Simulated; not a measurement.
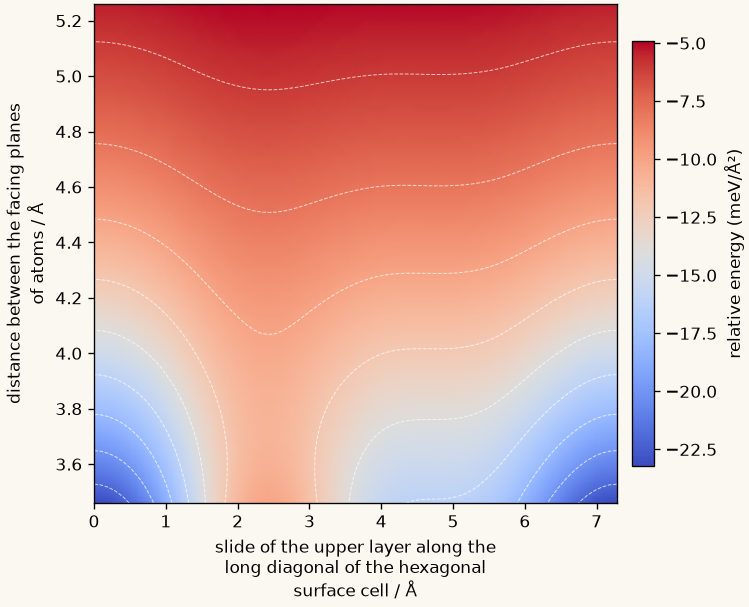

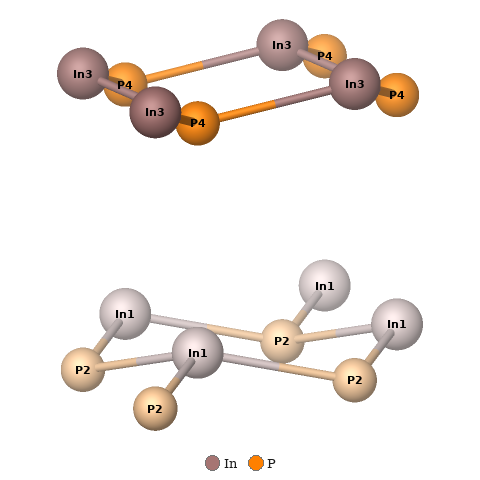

Energy landscape of a bilayer of two InP sheets of the honeycomb type, the upper one turned by 180 degrees about the normal (4 atoms in the cell). 
- The upper layer of a bilayer is slid along a line and lifted, both layers rigid.
- The first coordinate is: slide of the upper layer along the long diagonal of the hexagonal surface cell, from P4 above In1; the second: distance between the facing planes of atoms.
- The scan uses a 9 × 6 grid.
- Points are written as (first, second).
- All energies are given in meV/Å² relative to the two layers apart.
- These are results of DFT PBE+D3(BJ), scalar-relativistic, plane waves, PAW, not measurements. Settings: cutoff 420 eV, k-mesh 9×9×1, gaussian smearing 0.05 eV, no spin polarisation.

The picture shows a smooth colour map with a few white contour lines. Between grid points the surface is interpolated. The second picture is the structure at the lowest point

Question: Summarise what can be read from the map.

Answer: The lowest grid point is at (0.00 Å, 3.46 Å), −23.2 meV/Å² from the two layers apart. It lies at the edge of the scanned range, so the true minimum may lie outside. The highest grid point, (2.43 Å, 5.26 Å), lies 18.3 meV/Å² above the lowest.

The values on the grid:

```csv
"second ↓, first →",0.00,0.81,1.62,2.43,3.24,4.04,4.85,5.66,6.47
5.26,−5.4,−5.3,−5.0,−4.9,−5.0,−5.0,−5.0,−5.1,−5.3
4.66,−8.6,−8.3,−7.6,−7.3,−7.5,−7.7,−7.7,−7.8,−8.3
4.26,−12.1,−11.3,−9.8,−9.2,−9.6,−10.1,−10.2,−10.5,−11.4
3.98,−15.3,−14.0,−11.5,−10.3,−11.2,−12.2,−12.3,−12.7,−14.3
3.73,−18.7,−16.8,−12.8,−10.8,−12.3,−14.0,−14.2,−14.9,−17.2
3.46,−23.2,−20.2,−13.5,−10.0,−12.6,−15.6,−16.1,−17.1,−20.8
```

Time for the 54 points that were run: 14 min on 1 thread of Arm Neoverse V1, with other jobs on the host.

PAW datasets: the set soft_1.
